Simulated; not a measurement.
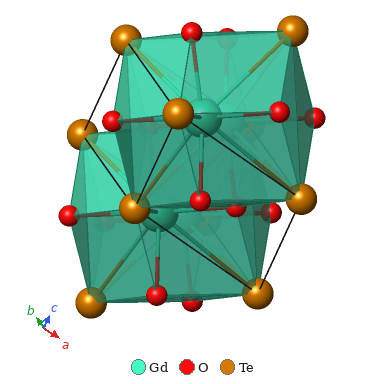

System: Gd₂TeO₂, space group I4/mmm (No. 139) (cell built by us, not taken from a database). The picture shows the cell.

Starting cell:
```yaml
crystal:
  lattice:
    - [-1.99446, 1.99446, 6.35543]
    - [1.99446, -1.99446, 6.35543]
    - [1.99446, 1.99446, -6.35543]
  atoms:
    - { symbol: Gd, position: [0.33872, 0.33872, 0.00000] }
    - { symbol: Gd, position: [0.66128, 0.66128, 0.00000] }
    - { symbol: O, position: [0.75000, 0.25000, 0.50000] }
    - { symbol: O, position: [0.25000, 0.75000, 0.50000] }
    - { symbol: Te, position: [0.00000, 0.00000, 0.00000] }
```

Input of one of the runs behind the figure:
```
crystal:
  lattice:
    - [-1.994462112, 1.994462112, 6.3554251476]
    - [1.994462112, -1.994462112, 6.3554251476]
    - [1.994462112, 1.994462112, -6.3554251476]
  atoms:
    - { symbol: Gd, position: [0.3387204428, 0.3387204428, 0.0], spin: 7.0 }
    - { symbol: Gd, position: [0.6612795572, 0.6612795572, 0.0], spin: -7.0 }
    - { symbol: O, position: [0.75, 0.25, 0.5] }
    - { symbol: O, position: [0.25, 0.75, 0.5] }
    - { symbol: Te, position: [0.0, 0.0, 0.0] }
basis:
  ecutwfc: 420
  ecutrho_ratio: 4
kpoints:
  mp_grid: { grid: [8, 8, 8] }
hamiltonian:
  xc: pbe
  hubbard: { sites: [{ species: Gd, l: f, u_eff: 6.0 }] }
scf:
  occupations: { method: gaussian, width: 0.05 }
  lower_state_search: "off"
output:
  forces: true
  stress: true
  eigenvalues: true
  populations: true
  hubbard: { sites: [{ species: Gd, l: f }] }
  write_density: true
  write_potential: true
  elf: true
  volumetric_format: npy
magnetization:
  spin_polarized: true
checkpoint:
  read: start.run
  write: ck
  compress: false
  write_wavefunctions: false
  write_every: 100000
```

Command:
```bash
dft run input.yaml --threads 4 --pin off --max-ram 8192MiB --backend cpu --events-out ev --progress --plain --runs-dir out
```

Calculation: plane-wave density functional theory, PAW datasets, Gaussian smearing 0.05 eV: magnetic starts at the geometry given; energies counted from the first row's state on a like mesh; signs (u up, d down) over the magnetic atoms in order. Level: PBE+U, collinear spin. Hubbard U_eff: Gd 6 eV.

```
            setting   value
            PAW set  soft_2
        wave cutoff  420 eV
k mesh of first row   8×8×8
```

Key: 1 = ferromagnetic (signs uu); 2 = no spin polarisation; 3 = antiferromagnetic in the cell (signs ud); 4 = small parallel starting moments (signs uu).

What does the calculation give for the energy relative to the first start of each magnetic start?

Among these starts the lowest is no. 3, at −1 meV/atom; the next, no. 1, is 1 meV/atom higher.

```csv
magnetic start,energy relative to the first start (meV/atom),largest moment (μB),pressure (GPa),gap on the k mesh (eV)
no. 1,0,6.856,-0.02,1.086
no. 2,3927,0.000,1.46,0.000
no. 3,-1,6.858,-0.04,1.335
no. 4,0,6.856,-0.02,1.086
```

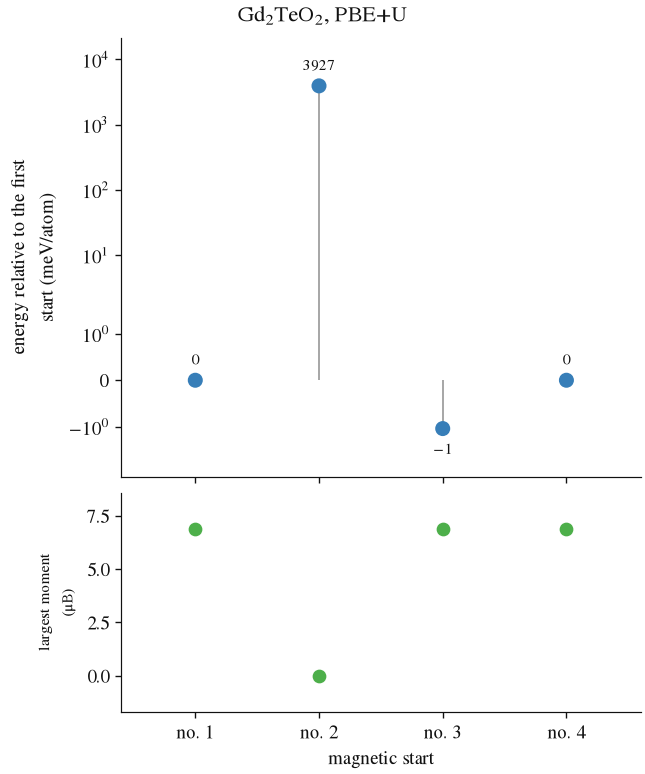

The energy axis is linear near zero and logarithmic beyond.

Wall-clock times with 5 atoms in the input, where recorded: PBE+U fixed-volume relaxation, 22 s; PBE+U single point (3 runs), 10 to 25 s each. They ran on 4 threads of Arm Neoverse V1. The times give a sense of scale, and aren't a controlled comparison. The hosts were shared, and the program was a development build.
